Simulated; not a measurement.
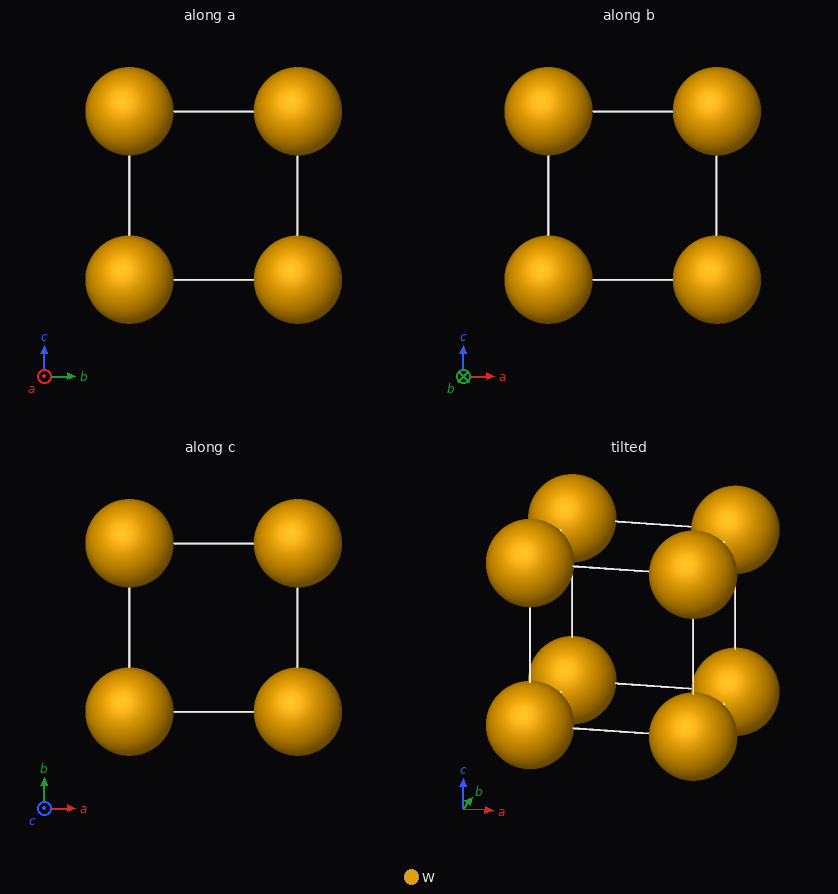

The image is a spheres-only drawing of a crystal, viewed along the a axis, along the b axis, along the c axis and slightly off an axis. Thin lines show the conventional unit cell, with boundary atoms drawn in all their periodic places.

Lattice parameters: a = 2.7078 Å, b = 2.7078 Å, c = 2.7078 Å, α = 90.000°, β = 90.000°, γ = 90.000°.

Question: Transcribe the picture into a CIF in P1 with every atom of the cell.

Answer:
```cif
data_structure
_symmetry_space_group_name_H-M 'P 1'
_symmetry_Int_Tables_number 1
_cell_length_a 2.7078
_cell_length_b 2.7078
_cell_length_c 2.7078
_cell_angle_alpha 90.000
_cell_angle_beta 90.000
_cell_angle_gamma 90.000
_cell_volume 19.86
loop_
_atom_site_label
_atom_site_type_symbol
_atom_site_fract_x
_atom_site_fract_y
_atom_site_fract_z
_atom_site_occupancy
W1 W 0.0000 0.0000 0.0000 1
```

Its origin is a structure type filled with this element by a generator (whether the element takes this form wasn't checked). Earlier steps of the study may have refined or changed the cell and positions. It went into a calculation with the program.

At this level of theory the cell isn't at rest (stretched, at -7 GPa), so its distances can differ from those at equilibrium, the more so the softer the solid.

The BLYP equation of state behind this took 0.89 s of wall time on 2 threads of Intel Xeon Platinum 8259CL (Skylake/Cascade Lake). The host was shared with other jobs. The program was a development build.
